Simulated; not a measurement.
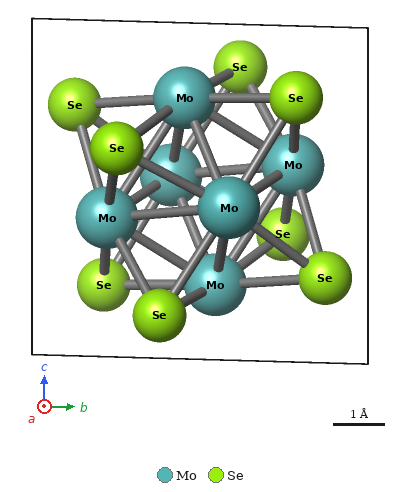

The structure (ball-and-stick view of the cell of the calculation, along the a axis). Near neighbours in the crystal (not all of them lie inside the picture): Mo has 4 Mo at 2.68 to 2.83 Å and 5 Se at 2.54 to 2.61 Å; Se has 4 Mo at 2.54 to 2.61 Å; Se has 3 Mo at 2.55 Å.

# Mo3Se4: field-gradient calculation (part 1 of 2)

System: Mo3Se4 (R-3, 14 atoms in the cell).
Method: DFT, r2SCAN, plane-wave PAW, default files, scalar-relativistic, frozen cores, no spin polarisation.

It belongs to a series of runs on one base structure; here: functional r2SCAN at the relaxed positions. Figures and captions count atoms from 1; the log counts them from 0 in places.

Log
```
Mo: output.efg is read without spin–orbit coupling, which moves field gradients at and beside such atoms by some per cent and up to a factor of two; PAW files take it under magnetization.noncollinear and magnetization.spin_orbit
Engine: dft, x86_64-unknown-linux-gnu
Pseudopotentials: kind: paw
Pseudopotential: Mo, paw, valence charge 14, recommended cutoff 500 eV (meta_gga), Mo.paw
Pseudopotential: Se, paw, valence charge 16, recommended cutoff 500 eV (meta_gga), Se.paw
Functional definition: r2SCAN
  parameter k0 = 0.174
  parameter k1 = 0.065
  parameter a1 = 4.9479
  exchange = r2scan_x(k0 = k0, k1 = k1, a1 = a1)
  correlation = r2scan_c
Crystal: 14 atoms, lattice volume = 294.827 Å³
Basis set: ecut = 500 eV, 7489 PW (Γ), exchange–correlation on 200×200×200 points (64 copies of the dense FFT grid, shifted against one another)
Bands: 128, of which v1, the nominal top of the filled ones, is band 106 counted from 1 (105 counted from 0)
Symmetry: 6 space group operations
Space group: R-3 (ITA 148), of the structure as read, at distance tolerance 6.7e-5 Å
k-points: 40 of 216
Non-local potential: Mo, projectors of the file, l = 0: 3, l = 1: 2, l = 2: 2, l = 3: 1
Non-local potential: Se, projectors of the file, l = 0: 2, l = 1: 2, l = 2: 3, l = 3: 1
PAW form: soft (Blöchl's): semilocal exchange-correlation on the pseudo side does not see the compensation charge
PAW frozen core: Mo, as the file was generated: the input asks for it (`frozen_core: stored`)
PAW frozen core: Se, as the file was generated: the input asks for it (`frozen_core: stored`)
PAW one-centre angular grid: Mo, 590 points (default); XC on 160 Gauss nodes
PAW one-centre angular grid: Se, 590 points (default); XC on 160 Gauss nodes
Initial density: superposition of atomic densities (neutral atoms: chi_scale 0, normalization atom), corrected by the library's trained network
Initial wavefunctions: pseudopotential atomic-orbital guess
Functional: x = r2scan, c = r2scan; τ floored in thin density (d = 2e-4 eV/Å³)
SCF iter   1: F=—  HF=-73638.924777 eV  |F-HF|=—  |Δ(HF+E_count)|=         —  Δρ=1.05e-2  dr2=6.30e-1  dr2_τ=1.78e-1  ethr=1.77e-3  ⟨swp⟩=6.0  Hψ=17142  notcnv=0  defer=370
preconditioner: auto → LDOS  [metal: Δε(μ)=0.028 eV  Ē_g=8.134 eV  σ=0.050 eV  W_gap=0.14  n_scr=80 (ndim 8)  ℏωp=19.8 eV  f_vac=0.091  D(μ)=9.98/eV (n_scr^D=80)  β→1.0]
SCF iter   2: F=—  HF=-73638.995468 eV  |F-HF|=—  |Δ(HF+E_count)|=   7.07e-2  Δρ=4.54e-3  dr2=5.61e-2  dr2_τ=2.95e-2  ethr=2.97e-4  ⟨swp⟩=2.0  Hψ=10251  notcnv=0  defer=549
SCF iter   3: F=—  HF=-73638.976537 eV  |F-HF|=—  |Δ(HF+E_count)|=   1.89e-2  Δρ=1.86e-3  dr2=1.73e-2  dr2_τ=4.60e-4  ethr=2.65e-5  ⟨swp⟩=2.0  Hψ=8902  notcnv=0  defer=549
SCF iter   4: F=—  HF=-73638.972765 eV  |F-HF|=—  |Δ(HF+E_count)|=   3.77e-3  Δρ=5.84e-4  dr2=2.50e-3  dr2_τ=5.37e-5  ethr=8.16e-6  ⟨swp⟩=2.1  Hψ=7023  notcnv=0  defer=549
SCF iter   5: F=—  HF=-73638.972447 eV  |F-HF|=—  |Δ(HF+E_count)|=   3.18e-4  Δρ=1.68e-4  dr2=8.20e-5  dr2_τ=5.42e-6  ethr=1.18e-6  ⟨swp⟩=2.3  Hψ=7102  notcnv=0  defer=549
SCF iter   6: F=—  HF=-73638.971570 eV  |F-HF|=—  |Δ(HF+E_count)|=   8.77e-4  Δρ=4.96e-5  dr2=4.65e-6  dr2_τ=5.87e-7  ethr=3.87e-8  ⟨swp⟩=2.0  Hψ=7196  notcnv=0  defer=549
SCF iter   7: F=—  HF=-73638.971572 eV  |F-HF|=—  |Δ(HF+E_count)|=   2.08e-6  Δρ=1.28e-5  dr2=4.45e-7  dr2_τ=4.17e-8  ethr=2.20e-9  ⟨swp⟩=2.0  Hψ=6990  notcnv=0  defer=549
SCF iter   8: F=-73638.971573 eV  HF=-73638.971573 eV  |F-HF|=5.62e-9  |Δ(HF+E_count)|=   5.52e-8  Δρ=3.42e-6  dr2=4.56e-8  dr2_τ=3.94e-9  ethr=4.72e-11  ⟨swp⟩=16.7  Hψ=42901  notcnv=0
SCF 1 converged in 8 iterations: F = -73638.971573 eV  dr2 = 4.56e-8
  greatest PAW one-centre occupation: 1.000 electrons in one spin orbital (limit 2), on the Se atom at site 10 (counted from 0), in its partial waves of l = 2
```

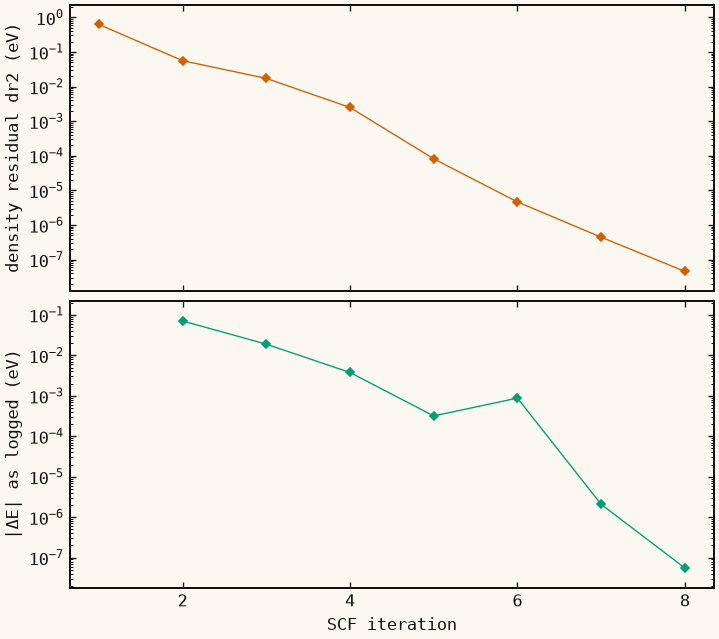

Convergence of the self-consistent field: density residual dr2 and size of the energy change against the SCF iteration. The residual falls at every step.

```
SCF converged after 8 iterations
Free energy (F): -73638.971573 eV
Harris-Foulkes:  -73638.971573 eV  (|F-HF|=5.62e-9)
Internal energy: -73638.886694 eV  (E = F + TS)
E sigma→0 (E₀):  -73638.929133 eV
Entropy (-TS):   -0.084879 eV (-6.063 meV/atom)
Fermi energy:    11.712311 eV
--- Per-component energies (eV) ---
  E_band       = -3874.917723
  E_kinetic    = 3600.744625
  E_local      = -28255.737031  (includes V_loc(G=0)·N_el)
  E_nonlocal   = -3919.418928
  E_hartree    = 13076.419312
  E_xc         = -1860.005476
  E_vxc        = -2386.485630  (∫ρ·V_xc dr)
  E_paw        = -34704.095395  (= ΣΔE_a)
  E_vpaw       = 790.077491  (= ΣTr[D̂ρ^β])
  E_aug_tail   = -0.001629  (compensation charges beyond the density's cutoff)
  E_vtau       = 143.047568  (kinetic-family band-sum trace: ∫τ·v_τ [+ j·A + Jᵃ·Aᵃ] dr)
  E_ewald      = -21576.792172
  E_smearing   = -0.084879  (= −TS)
  E_closure    = 0.000000  (closes the sum)
  Σ components = -73638.971573   (vs F -73638.971573, Δ=0.00e0)
--- Forces (eV/Å), atoms counted from 1 ---
  atom   1  Mo     0.23585360     0.25693685     0.09174113
  atom   2  Mo    -0.34044064     0.07578679     0.09174113
  atom   3  Mo     0.10458704    -0.33272364     0.09174113
  atom   4  Mo    -0.23585360    -0.25693685    -0.09174113
  atom   5  Mo     0.34044064    -0.07578679    -0.09174113
  atom   6  Mo    -0.10458704     0.33272364    -0.09174113
  atom   7  Se     0.02430498     0.12991229    -0.01579180
  atom   8  Se    -0.12465983    -0.04390741    -0.01579180
  atom   9  Se     0.10035485    -0.08600487    -0.01579180
  atom  10  Se    -0.02430498    -0.12991229     0.01579180
  atom  11  Se     0.12465983     0.04390741     0.01579180
  atom  12  Se    -0.10035485     0.08600487     0.01579180
  atom  13  Se     0.00000000     0.00000000     0.19215095
  atom  14  Se    -0.00000000    -0.00000000    -0.19215095
  max |Σ_I F_I| component: 2.78e-17 eV/Å
--- Stress (GPa, compression-positive) ---
        0.403147      -0.000000       0.000000
        0.000000       0.403147       0.000000
        0.000000       0.000000       0.585004
  P = ⅓ Tr σ = 0.4638 GPa (4.638 kbar)
--- PAW observables at the nuclei: V_zz in 10²¹ V/m², potentials from the cell's mean, atoms counted from 1 ---
  atom   1  Mo V_zz =    +3.384395   η = 0.5589   by run symmetry: allowed   C_q = -1.8004 MHz
            electrostatic potential = -6351.954668 V   contact ρ = none
  atom   2  Mo V_zz =    +3.384395   η = 0.5589   by run symmetry: allowed   C_q = -1.8004 MHz
            electrostatic potential = -6351.954668 V   contact ρ = none
  atom   3  Mo V_zz =    +3.384395   η = 0.5589   by run symmetry: allowed   C_q = -1.8004 MHz
            electrostatic potential = -6351.954668 V   contact ρ = none
  atom   4  Mo V_zz =    +3.384395   η = 0.5589   by run symmetry: allowed   C_q = -1.8004 MHz
            electrostatic potential = -6351.954668 V   contact ρ = none
  atom   5  Mo V_zz =    +3.384395   η = 0.5589   by run symmetry: allowed   C_q = -1.8004 MHz
            electrostatic potential = -6351.954668 V   contact ρ = none
  atom   6  Mo V_zz =    +3.384395   η = 0.5589   by run symmetry: allowed   C_q = -1.8004 MHz
            electrostatic potential = -6351.954668 V   contact ρ = none
  atom   7  Se V_zz =    -8.834557   η = 0.7366   by run symmetry: allowed
            electrostatic potential = -4714.249112 V   contact ρ = none
  atom   8  Se V_zz =    -8.834557   η = 0.7366   by run symmetry: allowed
            electrostatic potential = -4714.249112 V   contact ρ = none
  atom   9  Se V_zz =    -8.834557   η = 0.7366   by run symmetry: allowed
            electrostatic potential = -4714.249112 V   contact ρ = none
  atom  10  Se V_zz =    -8.834557   η = 0.7366   by run symmetry: allowed
            electrostatic potential = -4714.249112 V   contact ρ = none
  atom  11  Se V_zz =    -8.834557   η = 0.7366   by run symmetry: allowed
            electrostatic potential = -4714.249112 V   contact ρ = none
  atom  12  Se V_zz =    -8.834557   η = 0.7366   by run symmetry: allowed
            electrostatic potential = -4714.249112 V   contact ρ = none
  atom  13  Se V_zz =    -3.438076   η = 0.0000   by run symmetry: allowed
            electrostatic potential = -4714.696037 V   contact ρ = none
  atom  14  Se V_zz =    -3.438076   η = 0.0000   by run symmetry: allowed
            electrostatic potential = -4714.696037 V   contact ρ = none
--- Band table (eV; the first three rows and the last of 40) ---
  k-point 0: bands = ["-51.1197", "-51.0275", "-50.9775", "-50.9775", "-50.9425", "-50.9425", "-36.9926", "-36.9925", "-36.9925", "-36.9922", "-36.9917", "-36.9917", "-36.9898", "-36.9896", "-36.9896", "-36.9894", "-36.9894", "-36.9893", "-36.9619", "-36.9617", "-36.9617", "-36.9617", "-36.9617", "-36.9616", "-36.9360", "-36.9357", "-36.9357", "-36.9354", "-36.9354", "-36.9354", "-36.9317", "-36.9312", "-36.9312", "-36.9312", "-36.9311", "-36.9311", "-36.5165", "-36.5165", "-36.5164", "-36.5164", "-36.5110", "-36.5110", "-36.5110", "-36.5110", "-36.5081", "-36.5081", "-24.9028", "-24.7752", "-24.7171", "-24.7171", "-24.7109", "-24.6936", "-24.6936", "-24.3911", "-24.3911", "-24.2918", "-24.1980", "-24.1980", "-24.1818", "-24.1723", "-24.0367", "-24.0367", "-24.0132", "-24.0132", "-3.0689", "-1.9520", "-1.9520", "-1.7560", "-1.6651", "-1.6651", "-1.4425", "-1.0802", "5.8238", "5.8238", "6.3595", "6.3920", "6.3920", "6.6698", "7.1418", "7.1920", "7.2753", "7.2753", "7.7440", "7.7440", "7.8363", "8.1216", "8.1216", "8.3409", "8.4037", "8.4037", "8.9357", "9.1762", "9.7244", "9.7244", "9.7992", "9.7992", "10.0347", "10.0584", "10.0584", "10.6743", "10.6743", "10.7569", "10.9171", "11.5413", "11.6040", "11.6040", "12.3190", "12.3190", "13.3806", "13.5201", "13.5201", "13.8479", "13.8479", "14.2082", "14.2698", "14.5956", "14.5956", "14.6979", "14.6979", "15.2258", "15.4336", "15.6926", "15.6926", "15.7599", "15.7599", "16.9703", "17.0829", "18.1127"]
```

Cost: the run behind this (14 atoms in its input) took 44 s of wall time on 4 threads of Intel Xeon Platinum 8488C (Sapphire Rapids), with a peak memory of 2.6 GiB. Command: `dft run input.yaml --threads 4 --pin off --max-ram 8192MiB --backend cpu --events-out ev --progress --plain --runs-dir out`. The host was shared, so the time is rough. The program was a development build.
